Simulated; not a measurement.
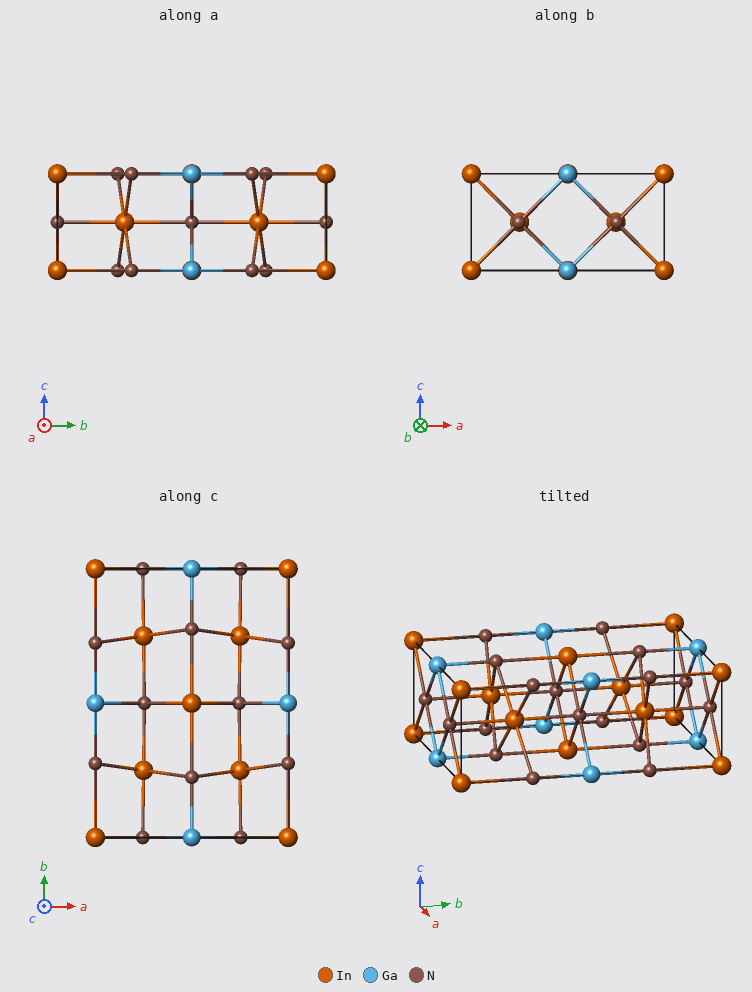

Shown here is a ball-and-stick view of the crystal, taken along the a axis, along the b axis, along the c axis and slightly off an axis. The frame is the conventional unit cell; atoms at its boundary are shown with their periodic copies.

Lattice parameters: a = 6.5684 Å, b = 9.1541 Å, c = 3.2930 Å, α = 90.000°, β = 90.000°, γ = 90.000°.

**Reconstruct the structure as a CIF in P1 with every atom of the cell, with free fractional coordinates to two decimals.**

```cif
data_structure
_symmetry_space_group_name_H-M 'P 1'
_symmetry_Int_Tables_number 1
_cell_length_a 6.5684
_cell_length_b 9.1541
_cell_length_c 3.2930
_cell_angle_alpha 90.000
_cell_angle_beta 90.000
_cell_angle_gamma 90.000
_cell_volume 198.00
loop_
_atom_site_label
_atom_site_type_symbol
_atom_site_fract_x
_atom_site_fract_y
_atom_site_fract_z
_atom_site_occupancy
In1 In 0.00 0.00 0.00 1
In2 In 0.25 0.25 0.50 1
In3 In 0.25 0.75 0.50 1
Ga1 Ga 0.50 0.00 0.00 1
N1 N 0.50 0.22 0.00 1
N2 N 0.25 0.00 0.50 1
N3 N 0.75 0.00 0.50 1
N4 N 0.50 0.78 0.00 1
In4 In 0.50 0.50 0.00 1
In5 In 0.75 0.75 0.50 1
In6 In 0.75 0.25 0.50 1
Ga2 Ga 0.00 0.50 0.00 1
N5 N 0.00 0.72 0.00 1
N6 N 0.75 0.50 0.50 1
N7 N 0.25 0.50 0.50 1
N8 N 0.00 0.28 0.00 1
```

Origin of the cell: a structure type filled with these elements by a generator (whether the compound takes this form wasn't checked). The geometry was optimised with the program, DFT PBE, scalar-relativistic, plane waves, PAW.

Time and hardware: the PBE cell relaxation behind this (8 atoms in its input) took 43 s of wall time on one thread of Intel Xeon 6975P-C (Granite Rapids), with a peak memory of 0.77 GiB. The command was `dft run input.yaml --threads 1 --pin off --max-ram 2560MiB --backend cpu --events-out ev --progress --plain --runs-dir out`. The host was shared, so the time is rough. The program was a development build.
